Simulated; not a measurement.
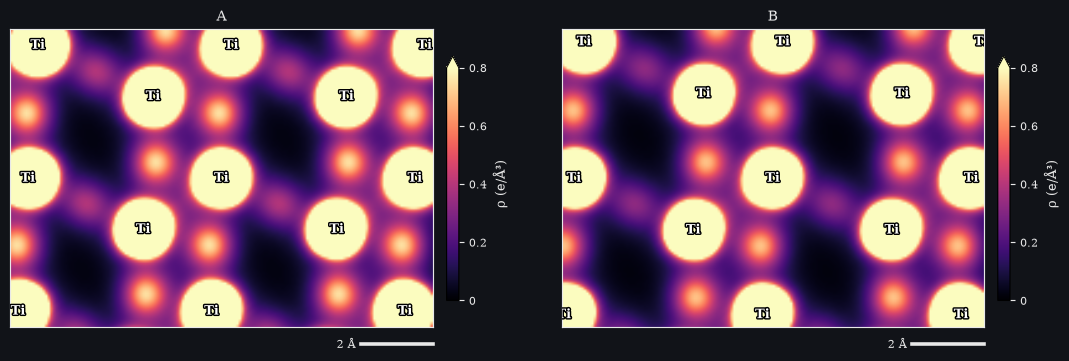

Ti$_{2}$O$_{3}$. The valence electron density of two cells that differ in size, on the (11̄0) plane of each (indices in the axes of the calculation cell), at one length scale and on one colour scale; one has 10.2 and the other 11.1 Å³ an atom.

The calculation used DFT, PBE, plane-wave PAW, default files, scalar-relativistic, frozen cores.

In a PAW calculation such maps are meaningful between the atoms, not at the nuclei.

The larger cell:

```yaml
crystal:
  lattice:
    - [2.62499, 1.51554, 4.63652]
    - [-2.62499, 1.51554, 4.63652]
    - [0.00000, -3.03108, 4.63652]
  atoms:
    - { symbol: Ti, position: [0.84501, 0.84501, 0.84501] }
    - { symbol: Ti, position: [0.65499, 0.65499, 0.65499] }
    - { symbol: Ti, position: [0.15499, 0.15499, 0.15499] }
    - { symbol: Ti, position: [0.34501, 0.34501, 0.34501] }
    - { symbol: O, position: [0.06022, 0.43978, 0.75000] }
    - { symbol: O, position: [0.75000, 0.06022, 0.43978] }
    - { symbol: O, position: [0.43978, 0.75000, 0.06022] }
    - { symbol: O, position: [0.93978, 0.56022, 0.25000] }
    - { symbol: O, position: [0.25000, 0.93978, 0.56022] }
    - { symbol: O, position: [0.56022, 0.25000, 0.93978] }
```

The smaller cell: a = 5.396 Å, b = 5.396 Å, c = 5.396 Å, α = 56.57°, β = 56.57°, γ = 56.57°.

Question: Which is the denser cell? Describe the effect of the change.

Answer: Panel A is the smaller cell, by 8 % in volume. From the larger cell to the smaller, Ti–Ti goes from 2.64 to 2.61 Å, and the density at its midpoint from 0.3 to 0.32 e/Å³; the pressure goes from −10 to 6 GPa.

Of two timed runs behind this (inputs of 10 atoms), the shorter took 25 s of wall time and the longer 43 s, on 4 threads of Intel Xeon 6975P-C (Granite Rapids). Launch command: `dft run input.yaml --threads 4 --pin off --max-ram 8192MiB --backend cpu --events-out ev --progress --plain --runs-dir out`. The hosts were shared, so the times are rough. The program was a development build.
